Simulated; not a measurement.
**TiO2: density, localisation and related maps**

The calculation's input:

```
crystal:
  lattice:
    - [-0.0079894242, 2.3888378284, 2.3888378284]
    - [2.3888378284, -0.0079894242, 2.3888378284]
    - [2.3888378284, 2.3888378284, -0.0079894242]
  atoms:
    - { symbol: Ti, position: [0.0, 0.0, 0.0] }
    - { symbol: O, position: [0.250198181, 0.250198181, 0.250198181] }
    - { symbol: O, position: [0.749801819, 0.749801819, 0.749801819] }
kpoints:
  mp_grid: { grid: [10, 10, 10] }
  band_path:
    path:
      - [0.0, 0.0, 0.0]
      - [0.5, 0.0, 0.5]
      - [0.625, 0.25, 0.625]
      - [0.375, 0.375, 0.75]
      - [0.5, 0.5, 0.5]
      - [0.5, 0.25, 0.75]
      - [0.0, 0.5, 0.5]
    npoints: 1
hamiltonian:
  xc: pbe
scf:
  occupations: { method: fermi_dirac, width: 0.02 }
  n_extra_bands: 4
output:
  forces: true
  stress: true
  eigenvalues: true
  write_density: true
  write_potential: true
  elf: true
  volumetric_format: npy
```

Launched as:

```sh
dft run input.yaml --threads 2 --pin off --max-ram 2211MiB --backend cpu --events-out ev --progress --plain --runs-dir out
```

Below, planes, directions and counts refer to the standardised cell (a = 4.79 Å, b = 4.79 Å, c = 4.79 Å, α = 90.19°, β = 90.19°, γ = 90.19°).

Space group R-3m; started from the fluorite prototype, which need not be the ambient phase; changed on purpose from its base cell (shear 111 strain -0.5%); computed pressure about 7 GPa in this cell; computed without spin polarisation.

Method: DFT, PBE, plane waves, PAW.

Core electrons are frozen (PAW), and the valence fields are smoothed inside the atomic spheres.

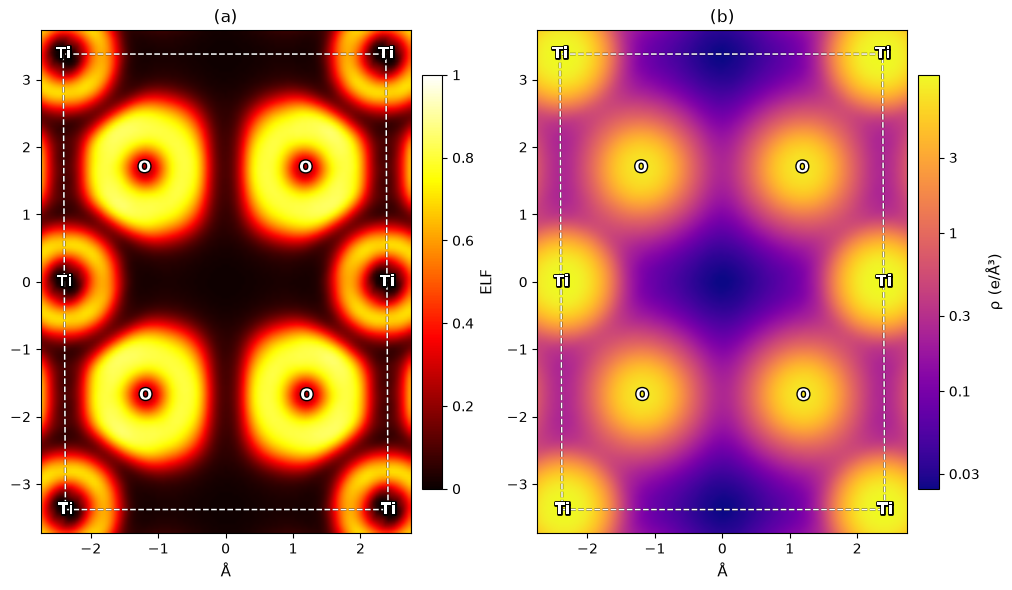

Figure 1. (a) electron localisation function; (b) valence electron density on the (101̄) plane of the standardised cell.

Question: What does the map show?

Answer: Atoms in the plane: Ti and O.
Ti–O (2.07 Å): the density is about 0.56 e/Å³ at the midpoint; the ELF peaks at about 0.85 in the valence shell of O, 0.6 Å from its nucleus, and is about 0.20 at the midpoint; no localised pair shows between them.
Between the atoms the lowest density in this plane is 0.02 e/Å³.
The features right at Ti lie inside the PAW spheres, where the map follows smoothed inner orbitals and isn't to be read closely.

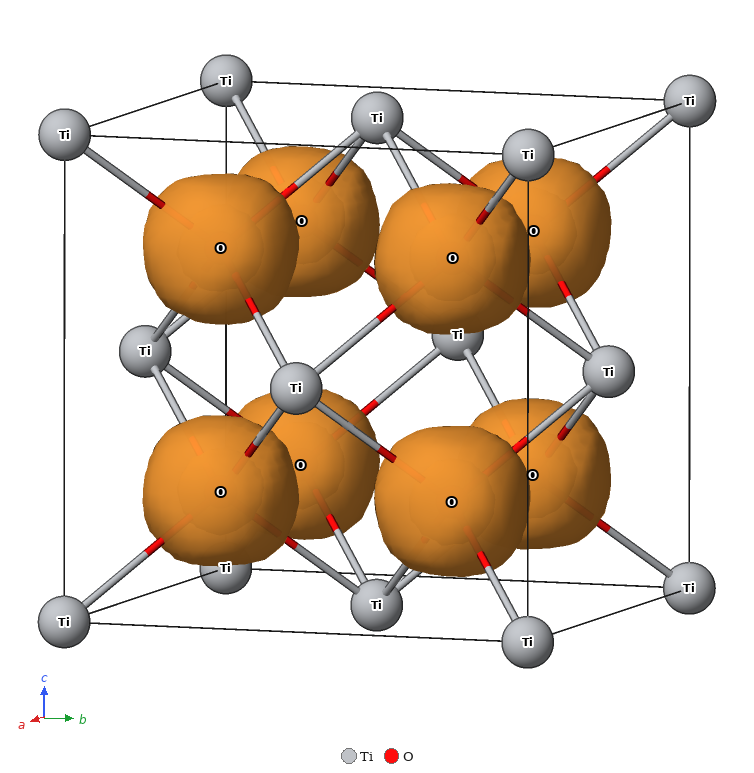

Figure 2. Isosurface of the ELF at 0.75 (orange), seen slightly off an axis. Only the valence region is drawn (cores and ρ < 0.01 e/Å³ removed). Sticks mark near contacts.

Question: Describe the localisation domains.

Answer: The surface consists of eight regions wrapped around O (the valence shell of each), counted in one cell of 12 atoms. Regions shared between cells count once.

Question: Does the calculation give a band gap?

Answer: It is gapped, with a Kohn–Sham gap of 1.1 eV on the k-point mesh (the band edges may lie off the mesh, which would make the gap smaller).

Time and hardware: the PBE single point behind this (3 atoms in its input) took 5.5 s of wall time on 2 threads (processor not recorded). The program was a development build.
